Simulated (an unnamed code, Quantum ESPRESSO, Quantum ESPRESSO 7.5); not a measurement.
# Ballistic transmission: Li chain with a Cl atom bridging one bond

How well does the junction conduct in the ballistic limit? It is: Li chain with a Cl atom bridging one bond.

Method: plane-wave DFT, PBE, GBRV ultrasoft pseudopotentials (cross-check by the unnamed code with PAW datasets), in Quantum ESPRESSO 7.5.

## 1. The starting structure

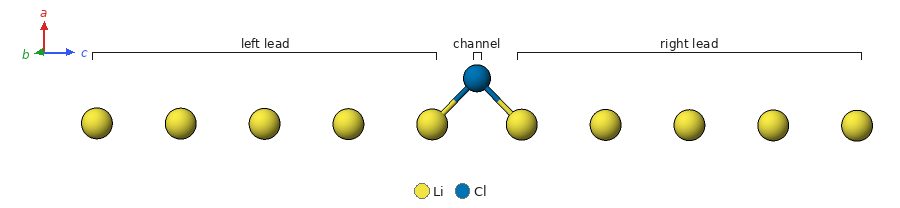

The starting structure, seen from the side, with the c axis across the page (lithium yellow, chlorine blue).

The cell holds 11 atoms: 10 Li and 1 Cl. Its edges and angles: a = 7.500 Å, b = 7.500 Å, c = 29.700 Å, α = 90.0°, β = 90.0°, γ = 90.0°. Regions: left lead, 5 atoms (5 Li); channel, 1 atom (1 Cl); right lead, 5 atoms (5 Li). Vacuum lies along a and b. The structure is stacked along c, and the current runs across the ab planes.

This run has no spin polarisation although its electron count is odd. A spin-polarised state was not tried and may lie lower.

## 2. Self-consistent run

One periodic cell holds a stretch of lead, the junction and more lead; the atoms stay as built.

The input, scf.in:

```
&control
  prefix = 'scf'
  outdir = './out'
  pseudo_dir = './pseudo'
  calculation = 'scf'
  tprnfor = .true.
/
&system
  ibrav = 0
  nat = 11
  ntyp = 2
  ecutwfc = 34
  ecutrho = 170
  occupations = 'smearing'
  smearing = 'mv'
  degauss = 0.01
/
&electrons
  conv_thr = 1e-07
  mixing_beta = 0.25
  electron_maxstep = 120
  mixing_mode = 'local-TF'
/
ATOMIC_SPECIES
  Li  6.9400  li_pbe_v1.4.uspp.F.UPF
  Cl  35.4500  cl_pbe_v1.4.uspp.F.UPF
CELL_PARAMETERS angstrom
  7.50000000000000 0.00000000000000 0.00000000000000
  0.00000000000000 7.50000000000000 0.00000000000000
  0.00000000000000 0.00000000000000 29.70000000000000
ATOMIC_POSITIONS crystal
  Li  0.500000000000 0.500000000000 0.000000000000
  Li  0.500000000000 0.500000000000 0.099326599327
  Li  0.500000000000 0.500000000000 0.198653198653
  Li  0.500000000000 0.500000000000 0.297979797980
  Li  0.500000000000 0.500000000000 0.397306397306
  Cl  0.714018751000 0.500000000000 0.450336700337
  Li  0.500000000000 0.500000000000 0.503367003367
  Li  0.500000000000 0.500000000000 0.602693602694
  Li  0.500000000000 0.500000000000 0.702020202020
  Li  0.500000000000 0.500000000000 0.801346801347
  Li  0.500000000000 0.500000000000 0.900673400673
K_POINTS automatic
  1 1 3 0 0 0
```

Started as:

```console
$ OMP_NUM_THREADS=1 mpirun -n 2 pw.x -nk 1 -in scf.in > scf.out
```

What it wrote:

```text
Program PWSCF v.7.5 starts
[citation notice left out]

     Parallel version (MPI & OpenMP), running on       2 processor cores
     Number of MPI processes:                 2
     Threads/MPI process:                     1

     MPI processes distributed on     1 nodes
[...]
Current dimensions of program PWSCF are:
     Max number of different atomic species (ntypx) = 10
     Max number of k-points (npk) =  40000
     Max angular momentum in pseudopotentials (lmaxx) =  4
     Message from routine setup:
     using ibrav=0 with symmetry is DISCOURAGED, use correct ibrav instead

     R & G space division:  proc/nbgrp/npool/nimage =       2
     Subspace diagonalization in iterative solution of the eigenvalue problem:
     a serial algorithm will be used

     Parallelization info
     --------------------
     sticks:   dense  smooth     PW     G-vecs:    dense   smooth      PW
     Min        1354    1088    276               211008   150956   19260
     Max        1355    1089    277               211029   150965   19269
     Sum        2709    2177    553               422037   301921   38529

     Using Slab Decomposition

     bravais-lattice index     =            0
     lattice parameter (alat)  =      14.1729  a.u.
     unit-cell volume          =   11273.9363 (a.u.)^3
     number of atoms/cell      =           11
     number of atomic types    =            2
     number of electrons       =        37.00
     number of Kohn-Sham states=           23
     kinetic-energy cutoff     =      34.0000  Ry
     charge density cutoff     =     170.0000  Ry
     scf convergence threshold =      1.0E-07
     mixing beta               =       0.2500
     number of iterations used =            8  local-TF  mixing
     Exchange-correlation=  SLA  PW   PBX  PBC
                           (   1   4   3   4   0   0   0)

     celldm(1)=  14.172946  celldm(2)=   0.000000  celldm(3)=   0.000000
     celldm(4)=   0.000000  celldm(5)=   0.000000  celldm(6)=   0.000000

     crystal axes: (cart. coord. in units of alat)
               a(1) = (   1.000000   0.000000   0.000000 )
               a(2) = (   0.000000   1.000000   0.000000 )
               a(3) = (   0.000000   0.000000   3.960000 )

     reciprocal axes: (cart. coord. in units 2 pi/alat)
               b(1) = (  1.000000  0.000000  0.000000 )
               b(2) = (  0.000000  1.000000  0.000000 )
               b(3) = (  0.000000  0.000000  0.252525 )

     PseudoPot. # 1 for Li read from file:
     ./pseudo/li_pbe_v1.4.uspp.F.UPF
     Pseudo is Ultrasoft, Zval =  3.0
     Generated by new atomic code, or converted to UPF format
     Using radial grid of  751 points,  5 beta functions with:
                l(1) =   0
                l(2) =   0
                l(3) =   0
                l(4) =   1
                l(5) =   1
     Q(r) pseudized with 10 coefficients,  rinner =    1.150   1.150   1.150

     PseudoPot. # 2 for Cl read from file:
     ./pseudo/cl_pbe_v1.4.uspp.F.UPF
     Pseudo is Ultrasoft + core correction, Zval =  7.0
     Generated by new atomic code, or converted to UPF format
     Using radial grid of  909 points,  6 beta functions with:
                l(1) =   0
                l(2) =   0
                l(3) =   1
                l(4) =   1
                l(5) =   2
                l(6) =   2
     Q(r) pseudized with  8 coefficients,  rinner =    1.300   1.300   1.300
                                                       1.300   1.300

     atomic species   valence    mass     pseudopotential
     Li                3.00     6.94000     Li( 1.00)
     Cl                7.00    35.45000     Cl( 1.00)

      2 Sym. Ops. (no inversion) found

   Cartesian axes

     site n.     atom                  positions (alat units)
         1        Li     tau(   1) = (   0.5000000   0.5000000   0.0000000  )
         2        Li     tau(   2) = (   0.5000000   0.5000000   0.3933333  )
         3        Li     tau(   3) = (   0.5000000   0.5000000   0.7866667  )
         4        Li     tau(   4) = (   0.5000000   0.5000000   1.1800000  )
         5        Li     tau(   5) = (   0.5000000   0.5000000   1.5733333  )
         6        Cl     tau(   6) = (   0.7140188   0.5000000   1.7833333  )
         7        Li     tau(   7) = (   0.5000000   0.5000000   1.9933333  )
         8        Li     tau(   8) = (   0.5000000   0.5000000   2.3866667  )
         9        Li     tau(   9) = (   0.5000000   0.5000000   2.7800000  )
        10        Li     tau(  10) = (   0.5000000   0.5000000   3.1733333  )
        11        Li     tau(  11) = (   0.5000000   0.5000000   3.5666667  )

     number of k points=     2  Marzari-Vanderbilt smearing, width (Ry)=  0.0100
                       cart. coord. in units 2pi/alat
        k(    1) = (   0.0000000   0.0000000   0.0000000), wk =   0.6666667
        k(    2) = (   0.0000000   0.0000000   0.0841751), wk =   1.3333333

     Dense  grid:   422037 G-vectors     FFT dimensions: (  60,  60, 240)

     Smooth grid:   301921 G-vectors     FFT dimensions: (  54,  54, 216)

     Estimated max dynamical RAM per process >     867.12 MB

     Estimated total dynamical RAM >       1.69 GB

     Initial potential from superposition of free atoms

     starting charge      32.4926, renormalised to      37.0000

     negative rho (up, down):  1.777E-02 0.000E+00
     Starting wfcs are   54 randomized atomic wfcs

     total cpu time spent up to now is        2.4 secs

     per-process dynamical memory:   137.7 Mb

     Self-consistent Calculation

     iteration #  1     ecut=    34.00 Ry     beta= 0.25
     Davidson diagonalization with overlap
     ethr =  1.00E-02,  avg # of iterations =  2.0

     negative rho (up, down):  9.856E-02 0.000E+00

     total cpu time spent up to now is        6.4 secs

     total energy              =    -180.97001561 Ry
     estimated scf accuracy    <      63.97498183 Ry

     iteration #  2     ecut=    34.00 Ry     beta= 0.25
[...]
negative rho (up, down):  3.353E+00 0.000E+00

[...]
total energy              =    -162.14729201 Ry
     estimated scf accuracy    <      60.59974791 Ry

     iteration #  3     ecut=    34.00 Ry     beta= 0.25
[...]
c_bands:  1 eigenvalues not converged
[...]
negative rho (up, down):  8.181E-01 0.000E+00

[...]
total energy              =    -167.87733470 Ry
     estimated scf accuracy    <      98.47324197 Ry

     iteration #  4     ecut=    34.00 Ry     beta= 0.25
[...]
negative rho (up, down):  2.975E-01 0.000E+00

[...]
total energy              =    -177.61035360 Ry
     estimated scf accuracy    <       2.85671010 Ry

     iteration #  5     ecut=    34.00 Ry     beta= 0.25
[...]
negative rho (up, down):  2.771E-01 0.000E+00

[...]
total energy              =    -178.26382384 Ry
     estimated scf accuracy    <       8.74558186 Ry

     iteration #  6     ecut=    34.00 Ry     beta= 0.25
[...]
negative rho (up, down):  1.882E-01 0.000E+00

[...]
total energy              =    -176.98363098 Ry
     estimated scf accuracy    <       9.11915644 Ry

     iteration #  7     ecut=    34.00 Ry     beta= 0.25
[...]
negative rho (up, down):  1.882E-01 0.000E+00

[...]
total energy              =    -177.65311984 Ry
     estimated scf accuracy    <       1.01034998 Ry

     iteration #  8     ecut=    34.00 Ry     beta= 0.25
[...]
negative rho (up, down):  1.851E-01 0.000E+00

[...]
total energy              =    -177.68367400 Ry
     estimated scf accuracy    <       0.97277961 Ry

     iteration #  9     ecut=    34.00 Ry     beta= 0.25
[...]
negative rho (up, down):  1.513E-01 0.000E+00

[...]
total energy              =    -177.68382017 Ry
     estimated scf accuracy    <       0.74772986 Ry

     iteration # 10     ecut=    34.00 Ry     beta= 0.25
[...]
negative rho (up, down):  5.846E-02 0.000E+00

[...]
total energy              =    -177.54136806 Ry
     estimated scf accuracy    <       0.68510948 Ry

     iteration # 11     ecut=    34.00 Ry     beta= 0.25
[...]
negative rho (up, down):  4.407E-02 0.000E+00

[...]
total energy              =    -177.57974213 Ry
     estimated scf accuracy    <       0.37388165 Ry

     iteration # 12     ecut=    34.00 Ry     beta= 0.25
[...]
negative rho (up, down):  2.066E-02 0.000E+00

[...]
total energy              =    -177.54359441 Ry
     estimated scf accuracy    <       0.28104469 Ry

     iteration # 13     ecut=    34.00 Ry     beta= 0.25
[...]
negative rho (up, down):  2.649E-02 0.000E+00

[...]
total energy              =    -177.56222646 Ry
     estimated scf accuracy    <       0.06403346 Ry

     iteration # 14     ecut=    34.00 Ry     beta= 0.25
[...]
negative rho (up, down):  2.530E-02 0.000E+00

[...]
total energy              =    -177.56712743 Ry
     estimated scf accuracy    <       0.04962789 Ry

[...]
iteration # 28     ecut=    34.00 Ry     beta= 0.25
[...]
negative rho (up, down):  1.500E-02 0.000E+00

[...]
total energy              =    -177.56106732 Ry
     estimated scf accuracy    <       0.00001178 Ry

     iteration # 29     ecut=    34.00 Ry     beta= 0.25
[...]
negative rho (up, down):  1.502E-02 0.000E+00

[...]
total energy              =    -177.56107407 Ry
     estimated scf accuracy    <       0.00000672 Ry

     iteration # 30     ecut=    34.00 Ry     beta= 0.25
[...]
negative rho (up, down):  1.503E-02 0.000E+00

[...]
total energy              =    -177.56107537 Ry
     estimated scf accuracy    <       0.00000400 Ry

     iteration # 31     ecut=    34.00 Ry     beta= 0.25
[...]
negative rho (up, down):  1.504E-02 0.000E+00

[...]
total energy              =    -177.56107552 Ry
     estimated scf accuracy    <       0.00000373 Ry

     iteration # 32     ecut=    34.00 Ry     beta= 0.25
[...]
negative rho (up, down):  1.504E-02 0.000E+00

[...]
total energy              =    -177.56107625 Ry
     estimated scf accuracy    <       0.00000041 Ry

     iteration # 33     ecut=    34.00 Ry     beta= 0.25
[...]
negative rho (up, down):  1.503E-02 0.000E+00

[...]
total energy              =    -177.56107645 Ry
     estimated scf accuracy    <       0.00000026 Ry

     iteration # 34     ecut=    34.00 Ry     beta= 0.25
[...]
negative rho (up, down):  1.502E-02 0.000E+00

[...]
total energy              =    -177.56107648 Ry
     estimated scf accuracy    <       0.00000012 Ry

     iteration # 35     ecut=    34.00 Ry     beta= 0.25
[...]
negative rho (up, down):  1.503E-02 0.000E+00

[...]
End of self-consistent calculation

          k = 0.0000 0.0000 0.0000 ( 37689 PWs)   bands (ev):

   -50.7880 -50.7878 -50.6874 -50.6833 -50.6679 -50.6654 -50.5969 -50.5967
   -50.4611 -50.4610 -18.3138  -6.9532  -6.8933  -6.3671  -3.4395  -3.3263
    -3.1891  -2.9160  -2.7387  -2.3119  -2.1033  -1.6336  -1.4492

          k = 0.0000 0.0000 0.0842 ( 37768 PWs)   bands (ev):

   -50.7880 -50.7878 -50.6875 -50.6833 -50.6679 -50.6655 -50.5969 -50.5967
   -50.4611 -50.4610 -18.3138  -6.9532  -6.8933  -6.3671  -3.4367  -3.3386
    -3.1621  -2.9672  -2.6687  -2.4027  -2.0012  -1.7283  -1.3934

     the Fermi energy is    -2.6831 ev

!    total energy              =    -177.56107647 Ry
     estimated scf accuracy    <       0.00000005 Ry
     smearing contrib. (-TS)   =      -0.00089346 Ry
     internal energy E=F+TS    =    -177.56018301 Ry

     The total energy is F=E-TS. E is the sum of the following terms:
     one-electron contribution =    -213.71911915 Ry
     hartree contribution      =      90.76982470 Ry
     xc contribution           =     -42.27563819 Ry
     ewald contribution        =     -12.33525037 Ry

     convergence has been achieved in  35 iterations

     negative rho (up, down):  1.503E-02 0.000E+00

     Forces acting on atoms (cartesian axes, Ry/au):

     atom    1 type  1   force =    -0.00001558    0.00000000    0.00038312
     atom    2 type  1   force =     0.00003305    0.00000000   -0.00033751
     atom    3 type  1   force =    -0.00028893    0.00000000    0.00048211
     atom    4 type  1   force =    -0.00127023    0.00000000   -0.00126071
     atom    5 type  1   force =     0.01616142    0.00000000    0.00362326
     atom    6 type  2   force =    -0.02917070    0.00000000   -0.00002371
     atom    7 type  1   force =     0.01612307    0.00000000   -0.00361869
     atom    8 type  1   force =    -0.00127595    0.00000000    0.00125425
     atom    9 type  1   force =    -0.00030021    0.00000000   -0.00049484
     atom   10 type  1   force =     0.00001920    0.00000000    0.00034444
     atom   11 type  1   force =    -0.00001514    0.00000000   -0.00035171

     Total force =     0.037495     Total SCF correction =     0.000195

[...]
=------------------------------------------------------------------------------=
   JOB DONE.
=------------------------------------------------------------------------------=
```

Elapsed: 2.4 min, on 2 MPI ranks of Arm Neoverse V2, shared host; peak memory 1.7 GiB; 4.7 min of CPU time.

This step gave:

- free energy: -2415.8415 eV
- Fermi energy: -2.683 eV

The program's own clock; routines nest. Time by routine:

```
   routine  wall time (s)  calls
     PWSCF            142      1
 electrons          138.1      1
   c_bands          45.39     35
   cegterg          43.82     70
     h_psi          35.66    304
  sum_band          35.23     35
      fftw          32.52   9910
  vloc_psi           29.2    304
   mix_rho          26.98     35
      newd          25.94     36
      ffts          16.38   3445
  v_of_rho           4.98     36
    calbec           4.45    382
add_vuspsi           3.21    304
```

The run needed 35 iterations to bring the estimated error under 1e-07 Ry; the largest force on any atom, held or free, is 0.75 eV/Å.

[end of part 1 of 4]

[Logs are printed without paths, hosts, clocks, repeated set-up lines and the standing remarks that a program may print on its own settings, such as how far it seeks lower states.]

[Hosts, paths, dates, database ids (printed as entryN), source tags and the programs' standing remarks are cut or masked in the printed files.]

[Maps of the electrostatic potential energy from the unnamed code leave out the sawtooth potential of an applied field or a dipole correction, so their vacuum need not be flat; planar profiles and work functions include it.]
